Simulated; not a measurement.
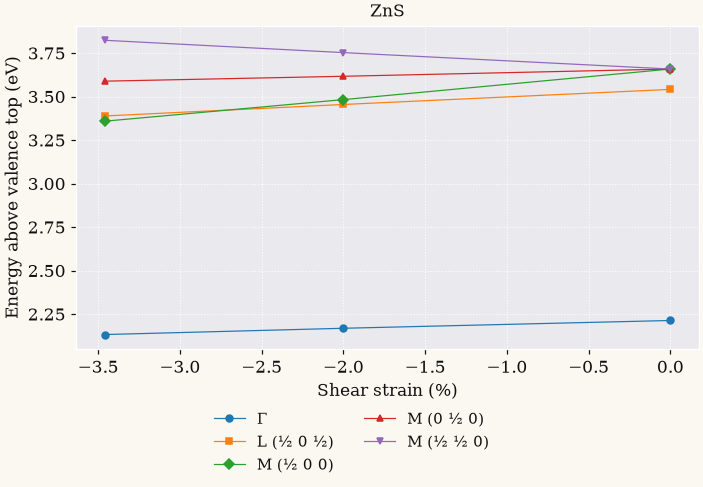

Lowest conduction level at each named k point, counted from the valence-band top at Γ.

System: wurtzite ZnS, space group P6_3mc (No. 186), 4 atoms in the cell, relaxed with r2SCAN; unstrained, a = 3.805 Å, c = 6.244 Å (hexagonal axes). The cell is sheared in the xy plane (engineering strain), and the atoms are relaxed again with r2SCAN. Points keep the names of the unstrained cell; those that the strain makes unlike carry their reduced coordinates. Level of theory: PBE, built-in PAW set, no spin polarisation, no spin-orbit coupling, 12×12×4 k mesh, 420 eV cutoff, Fermi-Dirac smearing of 0.02 eV.

Question: How does the strain split the M points of the conduction band?

Answer: Unstrained, the M points are equivalent. At −3.46 % the lowest conduction level is 3.36 eV at M (½ 0 0), 3.59 eV at M (0 ½ 0) and 3.82 eV at M (½ ½ 0) above the valence top, a splitting of 0.46 eV, or 134 meV for each 1 % of strain on average.

Question: Which of these conduction levels is lowest, and does that change?

Answer: The lowest is the one at Γ, over the whole range, so among these points the gap stays direct.

The values:
| strain | Γ (eV) | L (½ 0 ½) (eV) | M (½ 0 0) (eV) | M (0 ½ 0) (eV) | M (½ ½ 0) (eV) |
| --- | --- | --- | --- | --- | --- |
| −3.46 % | 2.13 | 3.39 | 3.36 | 3.59 | 3.82 |
| −2 % | 2.17 | 3.45 | 3.48 | 3.62 | 3.75 |
| 0 % | 2.21 | 3.54 | 3.66 | 3.66 | 3.66 |

The strain splits the twofold valence top at Γ, and levels count from its highest part. LDA, GGA and most meta-GGA functionals understate gaps. The usual form of ZnS is zincblende, though both occur.

Run times: 3 timed runs behind this (PBE single point; inputs of 4 atoms) took 3.2 to 14 s of wall time each, on 4 threads of Intel Xeon at 2.7 GHz (where recorded). Launch command of the longest: `dft run input.yaml --threads 4 --pin off --max-ram 4608MiB --backend cpu --events-out ev --progress --plain --runs-dir out`. Some hosts were shared, so the times are rough. The program was a development build.
